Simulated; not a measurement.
## Ru: 5 runs along one coordinate

System: Ru (3 atoms in the cell).
Method: DFT, PBEsol, plane waves (420 eV) with PAW, scalar-relativistic, no spin polarisation.

The 5 runs differ only in the geometry, by an even scaling of the cell at fixed fractional positions.

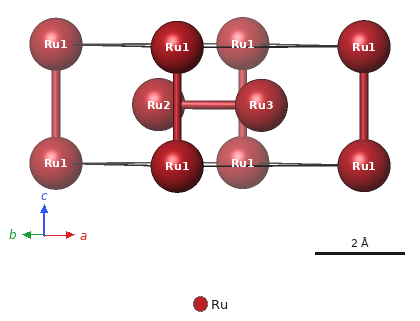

Figure 1. The structure of run 3 (ball-and-stick view of the cell of the calculation, seen at an oblique angle; atoms are numbered from 1 in the order of the input).

### Input of run 3
```yaml
crystal:
  lattice:
    - [4.279293924, 0.0, 0.0]
    - [-2.139646962, 3.7059772485, 0.0]
    - [0.0, 0.0, 2.6856516865]
  atoms:
    - { symbol: Ru, position: [0.0, 1.0, 0.0] }
    - { symbol: Ru, position: [0.3333333333, 0.6666666667, 0.5] }
    - { symbol: Ru, position: [0.6666666667, 0.3333333333, 0.5] }
hamiltonian:
  xc: pbesol
  pseudopotentials:
    kind: paw
    paw:
      Ru: "pseudopotentials/Ru.paw"
basis:
  ecutwfc: 420
  fft_grid_basis: typed
kpoints:
  mp_grid: { grid: [10, 10, 13], shift: [0, 0, 0] }
magnetization:
  spin_polarized: false
scf:
  occupations: { method: fermi_dirac, width: 0.1 }
  lower_state_search: "off"
output:
  stress: true
  write_density: true
  write_potential: true
  elf: true
  volumetric_format: npy
```

Run 4 differs from it as follows:
```diff
-    - [4.279293924, 0.0, 0.0]
-    - [-2.139646962, 3.7059772485, 0.0]
-    - [0.0, 0.0, 2.6856516865]
+    - [4.3334679526, 0.0, 0.0]
+    - [-2.1667339763, 3.7528933334, 0.0]
+    - [0.0, 0.0, 2.7196508868]
```

### Results, with one run withheld

| run | volume per atom (Å³) | free energy per atom, from the lowest run given (meV) | pressure (GPa) |
| --- | --- | --- | --- |
| 1 | 12.559 | 104.41 | 33.16 |
| 2 | 13.651 | 0.00 | 0.02 |
| 3 | 14.197 | 20.54 | −11.62 |
| 4 | 14.743 | ? | ? |
| 5 | 15.289 | 160.16 | −28.04 |

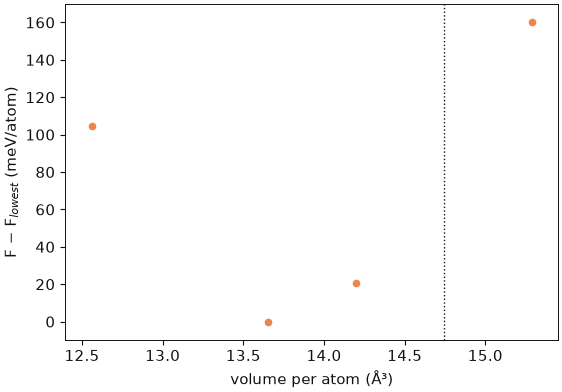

Figure 2. Free energy per atom of the runs given; the dotted line marks run 4.

Estimate the energy of run 4 from the others.

A quadratic polynomial in V^(−2/3) (the Birch–Murnaghan form), fitted to the 4 runs given, misses them by at most 0.67 meV per atom. With x = V^(−2/3) − 0.17326 Å⁻², it reads F = 3.4184 − 3365.6 x + 1.0066e+06 x² (meV per atom). At run 4 it gives 75.27 meV per atom, and the run itself gives 76.42. The slope of the fit gives a pressure −dF/dV of −20.89 GPa there, and the run prints −20.81 GPa. The two needn't agree exactly: the fit is approximate, and the printed stress carries an error of its own. The fit has its minimum at 13.668 Å³ per atom, where V d²F/dV² gives 321 GPa. Cell shape and fractional positions are held, so this is the stiffness under even scaling; the relaxed bulk modulus wasn't computed.

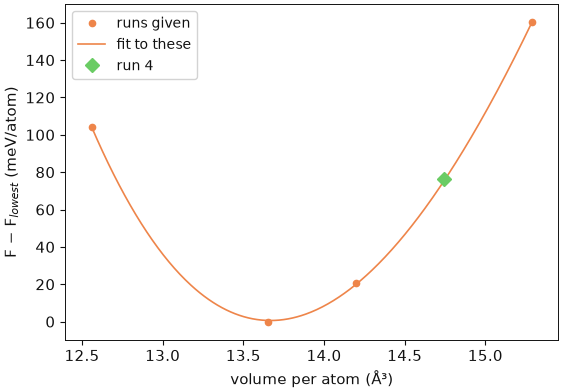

Figure 3. The fit and the withheld run.

### Output, shortened to warnings, some set-up lines, iterations and results (run 4)
```
Warning: [file] the record states the generating functional pbe (its physics header spells it `PBE`), which answers neither for hamiltonian.xc's functional nor for the pbesol family's — results may be inconsistent (PPs are generated against a specific XC)
Basis set: ecut = 420 eV, 903 PW (Γ)
Symmetry: 24 space group operations
k-points: 98 of 1300
Initial density: superposition of atomic densities (neutral atoms: chi_scale 0, normalization atom), corrected by the library's trained network
[...]
SCF iter   1: F=—  HF=-17448.514307 eV  |F-HF|=—  |Δ(HF+E_count)|=         —  Δρ=1.34e-2  dr2=6.19e-2  ethr=1.77e-3  ⟨swp⟩=4.7  Hψ=9719  notcnv=0
SCF iter   2: F=—  HF=-17448.507397 eV  |F-HF|=—  |Δ(HF+E_count)|=   6.91e-3  Δρ=6.98e-3  dr2=2.23e-2  ethr=1.29e-4  ⟨swp⟩=1.4  Hψ=3964  notcnv=0
SCF iter   3: F=—  HF=-17448.504329 eV  |F-HF|=—  |Δ(HF+E_count)|=   3.07e-3  Δρ=7.78e-4  dr2=2.85e-4  ethr=4.64e-5  ⟨swp⟩=2.6  Hψ=4096  notcnv=0
SCF iter   4: F=—  HF=-17448.504334 eV  |F-HF|=—  |Δ(HF+E_count)|=   5.11e-6  Δρ=1.92e-4  dr2=1.87e-5  ethr=5.94e-7  ⟨swp⟩=2.2  Hψ=5022  notcnv=0
SCF iter   5: F=—  HF=-17448.504330 eV  |F-HF|=—  |Δ(HF+E_count)|=   3.79e-6  Δρ=3.57e-5  dr2=3.73e-7  ethr=3.89e-8  ⟨swp⟩=2.7  Hψ=5114  notcnv=0
SCF iter   6: F=-17448.504330 eV  HF=-17448.504330 eV  |F-HF|=1.46e-11  |Δ(HF+E_count)|=   6.96e-8  Δρ=4.67e-6  dr2=2.19e-9  ethr=2.08e-10  ⟨swp⟩=7.4  Hψ=18257  notcnv=0
SCF 1 converged in 6 iterations: F = -17448.504330 eV  dr2 = 2.19e-9
SCF converged after 6 iterations
Free energy (F): -17448.504330 eV
Harris-Foulkes:  -17448.504330 eV  (|F-HF|=1.46e-11)
Internal energy: -17448.379589 eV  (E = F + TS)
E sigma→0 (E₀):  -17448.441960 eV
Entropy (-TS):   -0.124741 eV (-41.580 meV/atom)
Fermi energy:    21.256110 eV
--- Per-component energies (eV) ---
  E_band       = -262.513198
  E_kinetic    = 1534.650285
  E_local      = -4057.846385  (includes V_loc(G=0)·N_el)
  E_nonlocal   = 1035.043336
  E_hartree    = 1302.089962
  E_xc         = -564.915779
  E_vxc        = -711.372357  (∫ρ·V_xc dr)
  E_paw        = -10198.235628  (= ΣΔE_a)
  E_vpaw       = -667.168091  (= ΣTr[D̂ρ^β])
  E_aug_tail   = -0.000534  (compensation charges beyond the density's cutoff)
  E_ewald      = -6499.924735
  E_core_change = 0.759888  (= ΣΔE_core)
  E_smearing   = -0.124741  (= −TS)
  E_closure    = 0.000000  (closes the sum)
  Σ components = -17448.504330   (vs F -17448.504330, Δ=0.00e0)
--- Stress (GPa, compression-positive) ---
      -21.831051      -0.000000       0.000000
       -0.000000     -21.831051       0.000000
        0.000000       0.000000     -18.767286
  P = ⅓ Tr σ = -20.8098 GPa (-208.098 kbar)
```

Warnings of the run: the PAW datasets were made with another functional.

Time and hardware: 5 timed runs behind this (PBEsol equation of state; inputs of 3 atoms) needed 3.6 to 4.9 s of wall time each (median 4 s), on 2 threads of Arm Neoverse V1. The hosts were shared with other jobs. The program was a development build.
